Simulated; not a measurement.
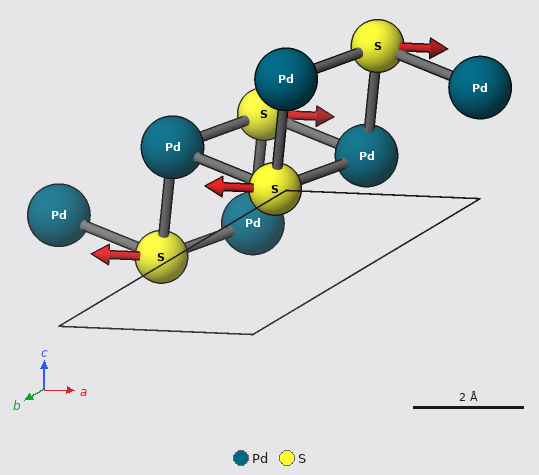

The lowest optical mode of a free-standing layer of PdS2 (a generated structure), space group P-3m1 (No. 164), at the zone centre. The red arrows are the displacements of the atoms (eigenvector over the root of the mass), of arbitrary overall length and sign. The picture is a ball-and-stick view of the 1 × 2 repeat of the cell, outlined in the plane, without the vacuum, seen from a free direction.

Computed with DFT PBE, scalar-relativistic, plane waves, PAW. Set-up: plane-wave cutoff 420 eV; k-point mesh 12 × 12 × 1; occupations fixed; no spin polarisation.

Frequencies are those without the non-analytic (LO–TO) term.

### Is the structure stable against all modes at this point?

Yes: this softest mode has a real frequency, and so have all others here. That speaks for this wave vector alone: the rest of the zone isn't judged here. This is the E_g mode (doubly degenerate; one member of the set is drawn) at 264 cm⁻¹, the lowest optical level, Raman-active by symmetry. The Pd atoms stay at rest; all motion is along a of the drawn cell; atoms of one kind move against one another, with no net shift of their sublattice.

The PBE phonon run behind this took 13 min of wall time on one thread of Arm Neoverse V2, with a peak memory of 1.2 GiB. Command: `dft run input.yaml --threads 1 --pin off --max-ram 2048MiB --backend cpu --events-out ev --progress --plain --runs-dir out`. The host was shared with other jobs. The program was a development build.
